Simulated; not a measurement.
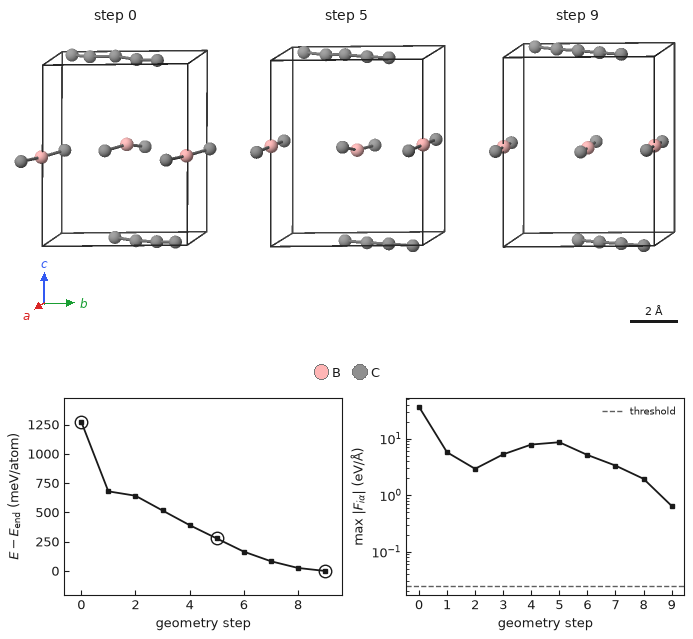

Frames of a relaxation of a crystal of BC$_{5}$ (a generated structure, set up in P1) (coarse preliminary run), marked on the history of the run. The picture is a ball-and-stick view of the cell of the calculation, seen slightly off an axis.

The calculation used DFT PBE, scalar-relativistic, plane waves, PAW.

The input:
```yaml
crystal:
  lattice:
    - [1.8649135929, -3.3666727264, -0.0259789782]
    - [5.4895115596, 3.3082784571, 0.1223864114]
    - [0.1047584413, 0.1207936083, 7.9474734227]
  atoms:
    - { symbol: B, position: [0.4761351156, 0.5115575448, 0.5205838753] }
    - { symbol: B, position: [-0.0307038106, -0.0116608522, 0.4902183929] }
    - { symbol: C, position: [0.2315841391, 0.2228136426, 0.9886109159] }
    - { symbol: C, position: [0.7899512001, 0.7617625484, 0.004924382] }
    - { symbol: C, position: [0.082732033, 0.0796747752, 0.9878102141] }
    - { symbol: C, position: [0.6233016101, 0.5960575297, 0.9990464021] }
    - { symbol: C, position: [0.4302185171, 0.4251971565, 1.0045856572] }
    - { symbol: C, position: [0.9026723926, 0.9052935722, 1.0097609794] }
    - { symbol: C, position: [0.6624029476, 0.1088215121, 0.5048914234] }
    - { symbol: C, position: [0.1956412949, 0.6005040781, 0.4863693678] }
    - { symbol: C, position: [0.8156235735, 0.4049821507, 0.5108680807] }
    - { symbol: C, position: [0.320440987, 0.8949963419, 0.4923303092] }
basis:
  ecutwfc: 420
kpoints:
  mp_grid: { grid: [6, 4, 4] }
hamiltonian:
  xc: pbe
scf:
  occupations: { method: gaussian, width: 0.2 }
  lower_state_search: "off"
output:
  forces: true
  stress: true
  eigenvalues: true
relax:
  adjacent_minimum: "off"
  f_tol: 0.025
  max_steps: 60
  cell: { stress_tol: 0.25 }
```

Command:
```bash
dft run input.yaml --threads 1 --pin off --max-ram 2560MiB --backend cpu --events-out ev --progress --plain --runs-dir out
```

What happens along the run?

The run was cut off at its time limit before the relaxation converged, so the last structure is only a point on the way. C9 moves most relative to the cell: 0.77 Å roughly along [−1 −2 0]. Largest moves by element: C 0.77 Å, B 0.40 Å. Cell: a 3.849 → 4.086 Å (+6.2 %), b 6.410 → 6.671 Å (+4.1 %), c 7.949 → 8.307 Å (+4.5 %), α 87.8° → 88.0°, β 90.8° → 90.4°, γ 92.1° → 91.8°. Volume +15.5 %. Near-neighbour distances that change, for instance: C9–C11 1.969 → 3.477 Å, C10–C12 1.933 → 3.235 Å, C10–C11 1.898 → 1.274 Å, C9–C12 1.870 → 1.266 Å. New near contacts form, among them: C10–C11 (1.90 → 1.27 Å), C9–C12 (1.87 → 1.27 Å). Bond angles that change, for instance: C10–B1–C11 164.6° → 175.0°, C9–B2–C12 169.4° → 179.2°, C4–C8–C5 167.9° → 177.0°. The space group stays P1 (No. 1). Over 9 geometry steps the energy falls by 1275 meV per atom. Largest force component: 37 eV/Å at the start, 0.65 eV/Å at the end. The pressure goes from 15.15 to −0.99 GPa. Cost: 7 min on 1 thread of Arm Neoverse V2, on a shared host, peak memory 0.55 GiB. From step 0 to 5: C9 moves most (0.60 Å), volume +10.7 %, energy −997 meV per atom. From step 5 to 9: C10 moves most (0.47 Å), volume +4.4 %, energy −278 meV per atom.

```json
{"step": "0", "E − E(0), meV/atom": "0.00", "largest force component, eV/Å": "36.5877", "pressure, GPa": "15.15", "volume, Å³/atom": "16.320"}
{"step": "1", "E − E(0), meV/atom": "-595.12", "largest force component, eV/Å": "5.7397", "pressure, GPa": "-0.59", "volume, Å³/atom": "16.704"}
{"step": "2", "E − E(0), meV/atom": "-632.52", "largest force component, eV/Å": "2.9260", "pressure, GPa": "-1.19", "volume, Å³/atom": "16.898"}
{"step": "3", "E − E(0), meV/atom": "-758.69", "largest force component, eV/Å": "5.2664", "pressure, GPa": "-0.81", "volume, Å³/atom": "17.272"}
{"step": "4", "E − E(0), meV/atom": "-883.60", "largest force component, eV/Å": "7.8481", "pressure, GPa": "-0.06", "volume, Å³/atom": "17.666"}
{"step": "5", "E − E(0), meV/atom": "-997.10", "largest force component, eV/Å": "8.6186", "pressure, GPa": "3.27", "volume, Å³/atom": "18.059"}
{"step": "6", "E − E(0), meV/atom": "-1109.96", "largest force component, eV/Å": "5.1415", "pressure, GPa": "-0.86", "volume, Å³/atom": "18.398"}
{"step": "7", "E − E(0), meV/atom": "-1191.95", "largest force component, eV/Å": "3.3380", "pressure, GPa": "-1.54", "volume, Å³/atom": "19.015"}
{"step": "8", "E − E(0), meV/atom": "-1249.41", "largest force component, eV/Å": "1.9475", "pressure, GPa": "-2.66", "volume, Å³/atom": "19.517"}
{"step": "9", "E − E(0), meV/atom": "-1274.82", "largest force component, eV/Å": "0.6478", "pressure, GPa": "-0.99", "volume, Å³/atom": "18.851"}
```

Limits of the set-up: without a dispersion correction the spacing of layers or molecules that only dispersion holds together is unreliable.
